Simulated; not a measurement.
# Run report: NaH, geometry relaxation

System: NaH (Fm-3m, 6 atoms in the cell).
Method: DFT PBE, scalar-relativistic, plane waves, PAW, no spin polarisation.

The structure was built on a prototype by a generator; it need not be a known phase.

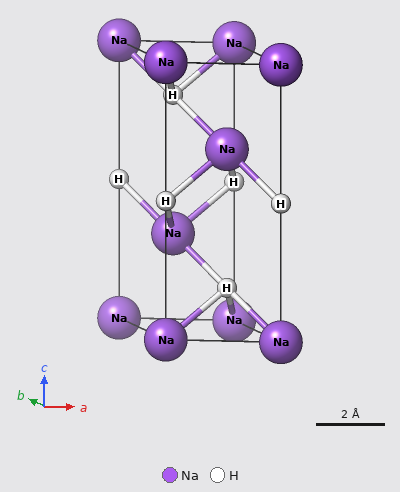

*The starting structure (ball-and-stick view of the cell of the calculation, seen slightly off an axis).*

Near neighbours in the crystal (not all of them lie inside the picture): Na has 6 H at 2.44 Å; H has 6 Na at 2.44 Å.

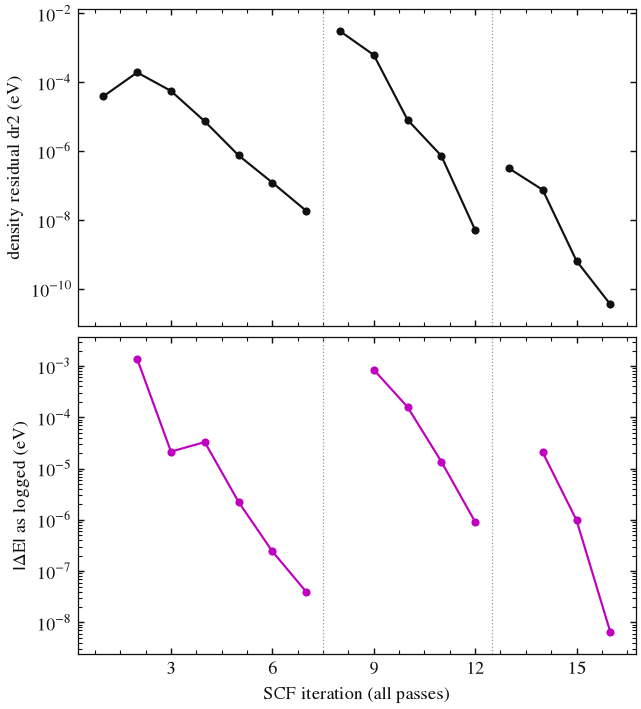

*Convergence of the self-consistent field: density residual dr2 and size of the energy change against the SCF iteration. The dotted lines part the SCF passes of the relaxation: geometry steps, rejected trials and re-solves on a re-selected basis.*

The passes take 7, 5 and 4 iterations.

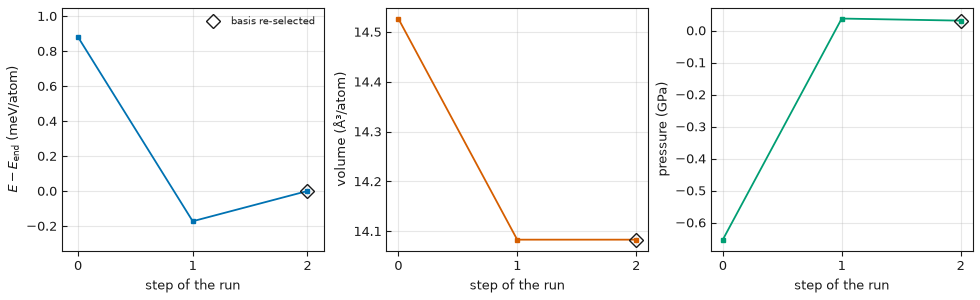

*Progress of the relaxation, step by step (the first geometry is step 0 here and step 1 in the log).*

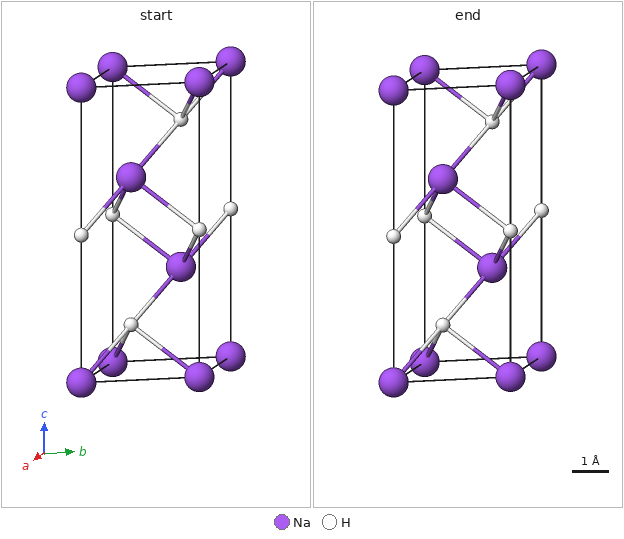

*Before (left) and after (right) the relaxation, at one scale (ball-and-stick view of the cell of the calculation, seen slightly off an axis).*

The atoms keep their places relative to the cell (all moves are under 0.005 Å). Cell: a = b 3.451 → 3.415 Å (−1.0 %), c 8.452 → 8.365 Å (−1.0 %). Volume −3.1 %. Among the contacts that change: H2–Na3 2.440 → 2.415 Å. The space group stays Fm-3m (No. 225). The energy falls by 1.1 meV per atom in 1 geometry step. All forces vanish by symmetry, so only the cell relaxes. Pressure: −0.65 GPa at the start and 0.03 GPa at the end. A last SCF at the same geometry on a re-selected plane-wave basis shifts the energy by +0.2 meV per atom. (Atoms are counted from 1 in the order of the input.)

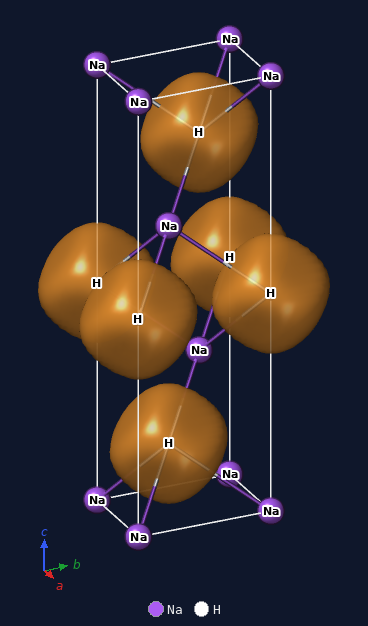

*Isosurface of the electron localisation function at 0.8 (orange), seen slightly off an axis. Core shells and regions of very low density are left out. Sticks mark near contacts. The outline is the calculation cell.*

Profiles from the grid: Na–H (2.41 Å): the ELF climbs to about 1 towards the hydrogen, as it does in any bond to H. The fields are those of the smooth PAW valence density.

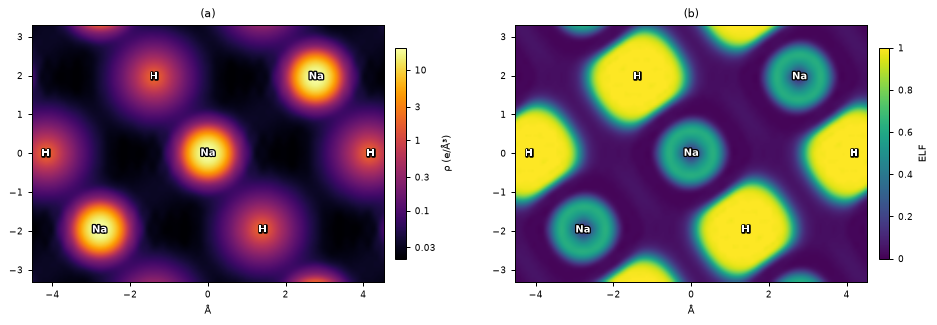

*(a) valence charge density (pseudo); (b) electron localisation function on the (110) plane of the calculation cell.*

The plane passes through Na and H nuclei. Na–H (2.41 Å): ρ is about 0.08 e/Å³ halfway; the ELF climbs to about 1 towards the hydrogen. Away from the nuclei the density in this plane falls to 0.02 e/Å³ at its lowest. The strong features right at Na lie inside the PAW spheres (semicore, d or f shells) and say nothing about bonding.

The input that produced these results follows, with the program's output.

### Input file
```yaml
crystal:
  lattice:
    - [3.450681, 0.0, 0.0]
    - [-1.725341, 2.988377, 0.0]
    - [0.0, 0.0, 8.452408]
  atoms:
    - { symbol: Na, position: [0.0, 0.0, 0.0] }
    - { symbol: H, position: [0.66666667, 0.33333333, 0.16666667] }
    - { symbol: Na, position: [0.33333333, 0.66666667, 0.33333333] }
    - { symbol: H, position: [0.0, 0.0, 0.5] }
    - { symbol: Na, position: [0.66666667, 0.33333333, 0.66666667] }
    - { symbol: H, position: [0.33333333, 0.66666667, 0.83333333] }
basis:
  ecutwfc: 420
kpoints:
  mp_grid: { grid: [9, 9, 4] }
hamiltonian:
  xc: pbe
scf:
  occupations: { method: gaussian, width: 0.02 }
output:
  forces: true
  stress: true
  eigenvalues: true
  write_density: true
  write_potential: true
  elf: true
  volumetric_format: npy
relax:
  adjacent_minimum: "off"
  f_tol: 0.005
  max_steps: 80
  cell: { stress_tol: 0.05 }
```

Launch command:
```bash
dft run input.yaml --threads 1 --pin off --max-ram 2560MiB --backend cpu --events-out ev --progress --plain --runs-dir out
```

### Log
```
Engine: dft, aarch64-unknown-linux-gnu
Pseudopotentials: kind: paw
Pseudopotential: Na, paw, valence charge 9, recommended cutoff 420 eV (normal), Na.paw
Pseudopotential: H, paw, valence charge 1, recommended cutoff 420 eV (normal), H.paw
Functional definition: PBE
  parameter kappa = 0.804
  parameter beta = 0.06672455060314922
  exchange = pbe_x(kappa = kappa, mu = beta*pi^2/3)
  correlation = pbe_c(beta = beta)
Crystal: 6 atoms, lattice volume = 87.161 Å³
Basis set: ecut = 420 eV, 1661 PW (Γ), exchange–correlation on 48×48×120 points (8 copies of the dense FFT grid, shifted against one another)
Bands: 21, of which v1, the nominal top of the filled ones, is band 15 counted from 1 (14 counted from 0)
Symmetry: 36 space group operations
Space group: Fm-3m (ITA 225), of the structure as read, at distance tolerance 4.4e-5 Å
k-points: 43 of 324
Non-local potential: Na, projectors of the file, l = 0: 3, l = 1: 2, l = 2: 1
Non-local potential: H, projectors of the file, l = 0: 2, l = 1: 1
PAW form: soft (Blöchl's): semilocal exchange-correlation on the pseudo side does not see the compensation charge
PAW one-centre angular grid: Na, 110 points (default); XC on 64 Gauss nodes
PAW one-centre angular grid: H, 110 points (default); XC on 64 Gauss nodes
Initial density: superposition of atomic densities (neutral atoms: chi_scale 0, normalization atom), corrected by the library's trained network
Initial wavefunctions: pseudopotential atomic-orbital guess
Functional: x = pbe(κ = 0.804, μ = 0.2195149727645171), c = pbe(β = 0.06672455060314922)
SCF iter   1: F=—  HF=-4508.037728 eV  |F-HF|=—  |Δ(HF+E_count)|=         —  Δρ=3.73e-4  dr2=3.89e-5  ethr=1.77e-3  ⟨swp⟩=6.3  Hψ=4061  notcnv=0
preconditioner: auto → Resta (q_TF=auto, 2.284 Å⁻¹)  ε∞=2.4  [insulator: Δε(μ)=3.736 eV  Ē_g=8.158 eV  σ=0.020 eV  W_gap=1.00  n_scr=24 (ndim 8)  ℏωp=9.7 eV  f_vac=0.000  D(μ)=0.00/eV (n_scr^D=0)  ε∞_Penn≈2.4]
SCF iter   2: F=—  HF=-4508.036348 eV  |F-HF|=—  |Δ(HF+E_count)|=   1.38e-3  Δρ=4.91e-4  dr2=1.92e-4  ethr=1.30e-7  ⟨swp⟩=3.0  Hψ=2103  notcnv=0  defer=10
SCF iter   3: F=—  HF=-4508.036370 eV  |F-HF|=—  |Δ(HF+E_count)|=   2.14e-5  Δρ=2.58e-4  dr2=5.58e-5  ethr=1.30e-7  ⟨swp⟩=2.0  Hψ=966  notcnv=0  defer=14
SCF iter   4: F=—  HF=-4508.036403 eV  |F-HF|=—  |Δ(HF+E_count)|=   3.29e-5  Δρ=1.07e-4  dr2=7.29e-6  ethr=1.30e-7  ⟨swp⟩=2.0  Hψ=966  notcnv=0  defer=14
SCF iter   5: F=—  HF=-4508.036400 eV  |F-HF|=—  |Δ(HF+E_count)|=   2.24e-6  Δρ=3.46e-5  dr2=7.49e-7  ethr=2.43e-8  ⟨swp⟩=1.8  Hψ=931  notcnv=0  defer=14
SCF iter   6: F=—  HF=-4508.036400 eV  |F-HF|=—  |Δ(HF+E_count)|=   2.43e-7  Δρ=1.30e-5  dr2=1.21e-7  ethr=2.50e-9  ⟨swp⟩=2.0  Hψ=943  notcnv=0  defer=14
SCF iter   7: F=-4508.036400 eV  HF=-4508.036400 eV  |F-HF|=1.10e-8  |Δ(HF+E_count)|=   3.97e-8  Δρ=4.98e-6  dr2=1.84e-8  ethr=3.33e-10  ⟨swp⟩=9.0  Hψ=4429  notcnv=0
SCF 1 converged in 7 iterations: F = -4508.036400 eV  dr2 = 1.84e-8
  greatest PAW one-centre occupation: 0.999 electrons in one spin orbital (limit 2), on the Na atom at site 4 (counted from 0), in its partial waves of l = 0
relax step   1: F+E_penalty+E_count = -4508.03640013 eV  Δ(F+E_penalty+E_count) = +0.000e0 eV  max|allowed force component| = 1.584e-28 eV/Å  Δτ_max = 0.0000 Å  P = -0.653 GPa  Ω = 87.161 Å³  (7 SCF iters, dr2 threshold 1.00e-7 eV, accepted)
Crystal: 6 atoms, lattice volume = 84.498 Å³
Basis set: ecut = 420 eV, 1647 PW (Γ), exchange–correlation on 48×48×120 points (8 copies of the dense FFT grid, shifted against one another)
Initial density: handed on by an earlier stage of this run
Initial wavefunctions: those handed on with the density
iter 1 solved again at ethr=1.02e-5 eV; its pass at ethr=3.10e-3 eV (dr2=3.07e-3 eV) is discarded
SCF iter   1: F=—  HF=-4508.043742 eV  |F-HF|=—  |Δ(HF+E_count)|=         —  Δρ=1.77e-3  dr2=3.05e-3  ethr=1.02e-5  ⟨swp⟩=1.6  Hψ=4852  notcnv=0
preconditioner: auto → Resta (q_TF=auto, 2.296 Å⁻¹)  ε∞=2.4  [insulator: Δε(μ)=3.829 eV  Ē_g=8.323 eV  σ=0.020 eV  W_gap=1.00  n_scr=24 (ndim 8)  ℏωp=9.9 eV  f_vac=0.000  D(μ)=0.00/eV (n_scr^D=0)  ε∞_Penn≈2.4]
SCF iter   2: F=—  HF=-4508.042894 eV  |F-HF|=—  |Δ(HF+E_count)|=   8.48e-4  Δρ=7.27e-4  dr2=6.20e-4  ethr=1.02e-5  ⟨swp⟩=1.8  Hψ=971  notcnv=0
SCF iter   3: F=—  HF=-4508.042735 eV  |F-HF|=—  |Δ(HF+E_count)|=   1.59e-4  Δρ=1.24e-4  dr2=8.09e-6  ethr=2.07e-6  ⟨swp⟩=2.0  Hψ=1031  notcnv=0
SCF iter   4: F=—  HF=-4508.042721 eV  |F-HF|=—  |Δ(HF+E_count)|=   1.37e-5  Δρ=4.06e-5  dr2=7.26e-7  ethr=2.00e-9  ⟨swp⟩=10.0  Hψ=7089  notcnv=0
SCF iter   5: F=-4508.042722 eV  HF=-4508.042722 eV  |F-HF|=2.06e-8  |Δ(HF+E_count)|=   9.15e-7  Δρ=3.46e-6  dr2=5.10e-9  ethr=2.00e-9  ⟨swp⟩=8.4  Hψ=5787  notcnv=0
SCF 2 converged in 5 iterations: F = -4508.042722 eV  dr2 = 5.10e-9
  Residual-converged pass: ⟨swp⟩=1.0  Hψ=1075  notcnv=0  max |occ|·‖R‖ = 7.0e-9 eV (tolerance 1.0e-8 eV)  dr2=5.10e-9  dr2_onsite=7.73e-10  max |Δocc| = 0.0e0
relax step   2: F+E_penalty+E_count = -4508.04272232 eV  Δ(F+E_penalty+E_count) = -6.322e-3 eV  max|allowed force component| = 1.938e-29 eV/Å  Δτ_max = 0.0000 Å  P = +0.037 GPa  Ω = 84.498 Å³  energy of the carried Pulay correction = +1.064e-3 eV  (5 SCF iters, dr2 threshold 6.00e-7 eV, accepted)
Initial wavefunctions: pseudopotential atomic-orbital guess (no wavefunctions were taken with the density)
iter 1 solved again at ethr=4.33e-7 eV; its pass at ethr=3.10e-3 eV (dr2=1.30e-4 eV) is discarded
SCF iter   1: F=—  HF=-4508.041704 eV  |F-HF|=—  |Δ(HF+E_count)|=         —  Δρ=5.96e-5  dr2=3.15e-7  ethr=4.33e-7  ⟨swp⟩=2.9  Hψ=6091  notcnv=0
preconditioner: auto → Resta (q_TF=auto, 2.296 Å⁻¹)  ε∞=2.4  [insulator: Δε(μ)=3.799 eV  Ē_g=8.306 eV  σ=0.020 eV  W_gap=1.00  n_scr=24 (ndim 8)  ℏωp=9.9 eV  f_vac=0.000  D(μ)=0.00/eV (n_scr^D=0)  ε∞_Penn≈2.4]
SCF iter   2: F=—  HF=-4508.041684 eV  |F-HF|=—  |Δ(HF+E_count)|=   2.06e-5  Δρ=3.04e-5  dr2=7.44e-8  ethr=1.05e-9  ⟨swp⟩=2.9  Hψ=1522  notcnv=0
SCF iter   3: F=—  HF=-4508.041685 eV  |F-HF|=—  |Δ(HF+E_count)|=   9.88e-7  Δρ=2.33e-6  dr2=6.43e-10  ethr=2.48e-10  ⟨swp⟩=2.0  Hψ=1032  notcnv=0
SCF iter   4: F=-4508.041685 eV  HF=-4508.041685 eV  |F-HF|=1.08e-10  |Δ(HF+E_count)|=   6.48e-9  Δρ=2.21e-7  dr2=3.52e-11  ethr=1.00e-12  ⟨swp⟩=5.9  Hψ=3290  notcnv=0
SCF 3 converged in 4 iterations: F = -4508.041685 eV  dr2 = 3.52e-11
relax step   3: F+E_penalty+E_count = -4508.04168472 eV  Δ(F+E_penalty+E_count) = +1.038e-3 eV  max|allowed force component| = 1.917e-28 eV/Å  Δτ_max = 0.0000 Å  P = +0.031 GPa  Ω = 84.498 Å³  stress off target by 3.09e-2 GPa  SCF on the basis re-selected at this cell (its energy is not comparable with the rows above)  (4 SCF iters)
basis re-selected at this cell: Δ(F+E_penalty+E_count) = +1.038e-3 eV, ΔP = -0.007 GPa vs the last step (what re-selecting the basis moved, of the pressure what is left beyond the Pulay correction that the steps carried, after the strain that the cell walked since its last selection, with what the two solves' SCF thresholds leave and, on support functions, any second-order correction that the steps lacked; it is no measure of the basis error at this ecutwfc). This SCF's stress stands 3.09e-2 GPa from its target on what of the cell is left free (relax.cell.stress_tol is 5.00e-2 GPa) and its largest allowed force component is 1.92e-28 eV/Å (relax.f_tol is 5.00e-3 eV/Å): within both
SCF converged after 4 iterations
Free energy (F): -4508.041685 eV
Harris-Foulkes:  -4508.041685 eV  (|F-HF|=1.08e-10)
Internal energy: -4508.041685 eV  (E = F + TS)
E sigma→0 (E₀):  -4508.041685 eV
Fermi energy:    2.700684 eV
--- Per-component energies (eV) ---
  E_band       = -681.474906
  E_kinetic    = 402.525537
  E_local      = -3984.924941  (includes V_loc(G=0)·N_el)
  E_nonlocal   = 349.639116
  E_hartree    = 1429.027966
  E_xc         = -144.566912
  E_vxc        = -185.939490  (∫ρ·V_xc dr)
  E_paw        = -790.679293  (= ΣΔE_a)
  E_vpaw       = -120.828431  (= ΣTr[D̂ρ^β])
  E_aug_tail   = -0.002733  (compensation charges beyond the density's cutoff)
  E_ewald      = -1769.060425
  E_smearing   = -0.000000  (= −TS)
  E_closure    = -0.000000  (closes the sum)
  Σ components = -4508.041685   (vs F -4508.041685, Δ=0.00e0)
--- Forces (eV/Å), atoms counted from 1 ---
  atom   1  Na    -0.00000000     0.00000000     0.00000000
  atom   2  H      0.00000000    -0.00000000     0.00000000
  atom   3  Na     0.00000000     0.00000000    -0.00000000
  atom   4  H     -0.00000000     0.00000000    -0.00000000
  atom   5  Na     0.00000000     0.00000000    -0.00000000
  atom   6  H      0.00000000     0.00000000    -0.00000000
  max |Σ_I F_I| component: 1.29e-28 eV/Å
--- Stress (GPa, compression-positive) ---
        0.030920       0.000000      -0.000000
        0.000000       0.030920       0.000000
       -0.000000       0.000000       0.030709
  P = ⅓ Tr σ = 0.0308 GPa (0.308 kbar)
--- Band table (eV; the first three rows and the last of 43) ---
  k-point 0: bands = ["-49.3892", "-49.3841", "-49.3841", "-21.3388", "-21.3388", "-21.2766", "-21.2766", "-21.2766", "-21.2766", "-21.2680", "-21.2680", "-21.2680", "-2.7800", "-1.0507", "-1.0507", "6.4288", "6.4288", "11.2722", "11.9252", "11.9252", "14.5010"]
  k-point 1: bands = ["-49.3887", "-49.3858", "-49.3829", "-21.3558", "-21.3154", "-21.2786", "-21.2786", "-21.2745", "-21.2737", "-21.2737", "-21.2688", "-21.2688", "-2.6603", "-1.7521", "-0.3563", "5.1356", "8.0688", "10.8821", "11.6959", "12.3698", "14.2963"]
  k-point 2: bands = ["-49.3875", "-49.3875", "-49.3824", "-21.3620", "-21.2919", "-21.2919", "-21.2794", "-21.2794", "-21.2709", "-21.2709", "-21.2709", "-21.2709", "-2.3090", "-2.3090", "-0.0246", "4.6002", "9.7139", "9.7139", "11.6245", "13.1879", "13.1879"]
  k-point 42: bands = ["-49.3808", "-49.3808", "-49.3808", "-21.3387", "-21.3387", "-21.3387", "-21.3143", "-21.3143", "-21.3143", "-21.2926", "-21.2926", "-21.2926", "0.5739", "0.5739", "0.5739", "5.9425", "5.9425", "5.9425", "7.7172", "7.7172", "7.7172"]
--- Relaxed structure (2 steps of the walk, 2 accepted, 1 SCFs on fresh bases) ---
  F+E_penalty+E_count = -4508.04168472 eV   max|allowed force component| = 1.917e-28 eV/Å   (the final SCF, on the basis selected at the relaxed cell)
  cell:  # Å, volume = 84.4978 Å³
    - [3.415172715012823, 2.857046219557646e-7, 2.275782529608594e-18]
    - [-1.707586604933872, 2.957626186660266, -2.2757827494475965e-18]
    - [5.5745067992210325e-18, -3.218443001129666e-18, 8.365449669623159]
  atoms:
    - { symbol: Na, position: [-4.603272621300736e-36, -5.072245015408061e-36, 4.7469952359218126e-37] }
    - { symbol: H, position: [0.6666666666666666, 0.33333333333333326, 0.16666666666666666] }
    - { symbol: Na, position: [0.3333333333333333, 0.6666666666666666, 0.3333333333333333] }
    - { symbol: H, position: [-9.62964972193618e-35, -9.62964972193618e-35, 0.49999999999999994] }
    - { symbol: Na, position: [0.6666666666666666, 0.33333333333333326, 0.6666666666666666] }
    - { symbol: H, position: [0.3333333333333333, 0.6666666666666666, 0.8333333333333334] }
```

### Trajectory as extended XYZ (Å, eV, eV/Å), 3 frames, from step=1 to step=3
```
6
Lattice="3.4507 0.0000 0.0000 -1.7253 2.9884 0.0000 0.0000 0.0000 8.4524" Properties=species:S:1:pos:R:3:forces:R:3 step=1 energy=-4508.03640 pressure_GPa=-0.65
Na    0.0000    0.0000    0.0000    0.0000   0.0000   0.0000
H     1.7253    0.9961    1.4087    0.0000   0.0000   0.0000
Na    0.0000    1.9923    2.8175    0.0000   0.0000   0.0000
H     0.0000    0.0000    4.2262    0.0000   0.0000   0.0000
Na    1.7253    0.9961    5.6349    0.0000   0.0000   0.0000
H     0.0000    1.9923    7.0437    0.0000   0.0000   0.0000
6
Lattice="3.4152 0.0000 0.0000 -1.7076 2.9576 0.0000 0.0000 0.0000 8.3654" Properties=species:S:1:pos:R:3:forces:R:3 step=2 energy=-4508.04272 pressure_GPa=0.04
Na    0.0000    0.0000    0.0000    0.0000   0.0000   0.0000
H     1.7076    0.9859    1.3942    0.0000   0.0000   0.0000
Na    0.0000    1.9718    2.7885    0.0000   0.0000   0.0000
H     0.0000    0.0000    4.1827    0.0000   0.0000   0.0000
Na    1.7076    0.9859    5.5770    0.0000   0.0000   0.0000
H     0.0000    1.9718    6.9712    0.0000   0.0000   0.0000
6
Lattice="3.4152 0.0000 0.0000 -1.7076 2.9576 0.0000 0.0000 0.0000 8.3654" Properties=species:S:1:pos:R:3:forces:R:3 step=3 energy=-4508.04169 pressure_GPa=0.03
Na    0.0000    0.0000    0.0000    0.0000   0.0000   0.0000
H     1.7076    0.9859    1.3942    0.0000   0.0000   0.0000
Na    0.0000    1.9718    2.7885    0.0000   0.0000   0.0000
H     0.0000    0.0000    4.1827    0.0000   0.0000   0.0000
Na    1.7076    0.9859    5.5770    0.0000   0.0000   0.0000
H     0.0000    1.9718    6.9712    0.0000   0.0000   0.0000
```

### Key numbers

```json
{"quantity": "outcome", "value": "converged"}
{"quantity": "space group (tolerance 0.01 Å)", "value": "Fm-3m (225)"}
{"quantity": "electrons treated", "value": "30"}
{"quantity": "free energy", "value": "−4508.0417 eV"}
{"quantity": "Fermi energy", "value": "2.701 eV"}
{"quantity": "gap on the k-point mesh", "value": "3.80 eV"}
{"quantity": "pressure", "value": "0.03 GPa"}
{"quantity": "final volume", "value": "84.50 Å³"}
{"quantity": "largest force (length of the vector) at the end", "value": "under 0.001 eV/Å"}
{"quantity": "final cell", "value": "a = 3.415 Å, b = 3.415 Å, c = 8.365 Å, α = 90.00°, β = 90.00°, γ = 120.00°"}
{"quantity": "hardware", "value": "1 thread of Arm Neoverse V1, 24 GiB of memory available, shared host"}
{"quantity": "wall time", "value": "11 s"}
{"quantity": "peak memory", "value": "0.36 GiB"}
```
